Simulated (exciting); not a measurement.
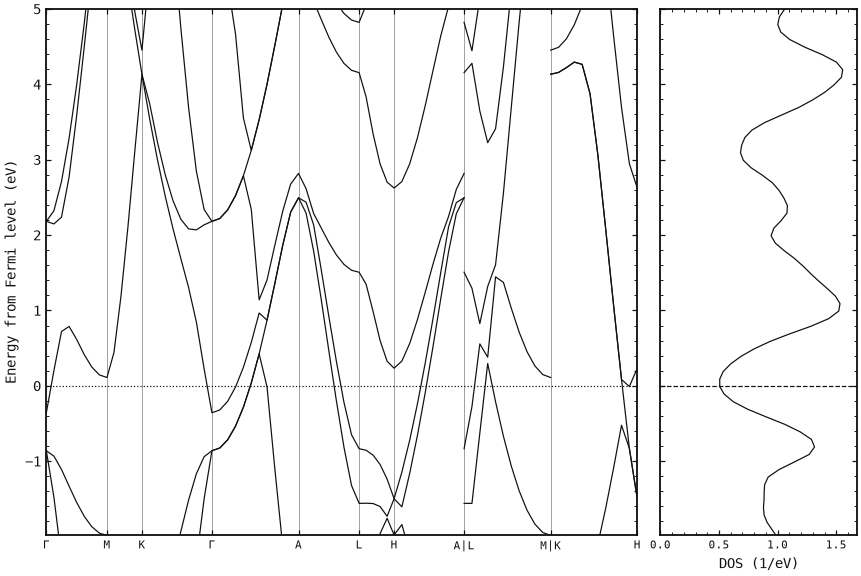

Band structure and density of states of Al, space group P6/mmm, 2 atoms in the cell (a = 4.492 Å, c = 2.723 Å (hexagonal axes)). Level of theory: AM05, all-electron LAPW+lo, shipped species files, valence relativity iora*, no spin polarisation, no spin-orbit coupling, 7×7×10 k mesh, Fermi-Dirac smearing of 0.05 eV; code exciting sodium. Energies are counted from the Fermi level.

A metal: bands cross the Fermi level along this path. The density of states at the Fermi level is about 0.54 per eV and cell (mean within 0.25 eV), or 0.27 per atom.

The cell was built by a generator and needn't be a form met in nature. Bands are joined in order of energy, so crossings between the computed points show as kinks or gaps.

Cost: the AM05 band structure behind this (2 atoms in its input) took 66 s on one thread of Intel Xeon 6975P-C (Granite Rapids). The host was shared with other jobs, which can slow a run.
